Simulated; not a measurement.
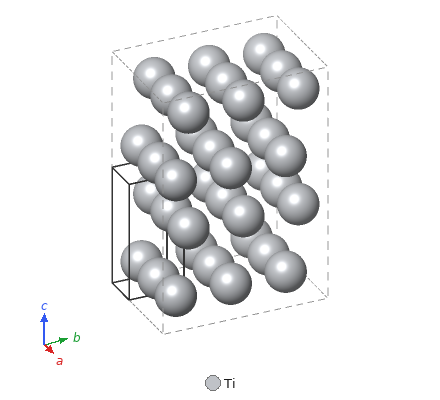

Ti (P6_3/mmc, No. 194): the end point of a relaxation with the program, DFT PBE, scalar-relativistic, plane waves, PAW; the starting structure was generated, so it need not be a known form of this composition.

```cif
data_structure
_symmetry_space_group_name_H-M 'P6_3/mmc'
_symmetry_Int_Tables_number 194
_cell_length_a 2.9390
_cell_length_b 2.9390
_cell_length_c 4.6497
_cell_angle_alpha 90.000
_cell_angle_beta 90.000
_cell_angle_gamma 120.000
_cell_volume 34.78
loop_
_atom_site_label
_atom_site_type_symbol
_atom_site_symmetry_multiplicity
_atom_site_Wyckoff_symbol
_atom_site_fract_x
_atom_site_fract_y
_atom_site_fract_z
_atom_site_occupancy
Ti1 Ti 2 d 0.66667 0.33333 0.25000 1
```

What will a Z-contrast image along [101] show? Simulation: incoherent imaging, intensity Z^1.6 per atom, probe width 0.50 Å, thin sample. The probe carries 15 % of its weight in a tail 2.5 times as wide. The display is stretched by a gamma of 0.65; percentages refer to the linear signal.

Answer. The columns repeat on a centred rectangular net of 2.48 × 5.09 Å (plane group c2mm). All columns are alike (Ti). The shortest distance between visible columns is 0.85 Å in projection. Along the beam the structure repeats every 5.50 Å (by the cell; the image doesn't show it).

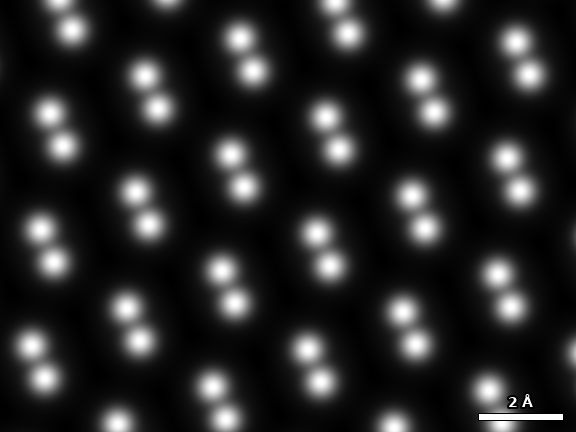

The simulated image.

Timing: the PBE cell relaxation behind this (2 atoms in its input) took 1.7 min on one thread (processor not recorded). The program was a development build.
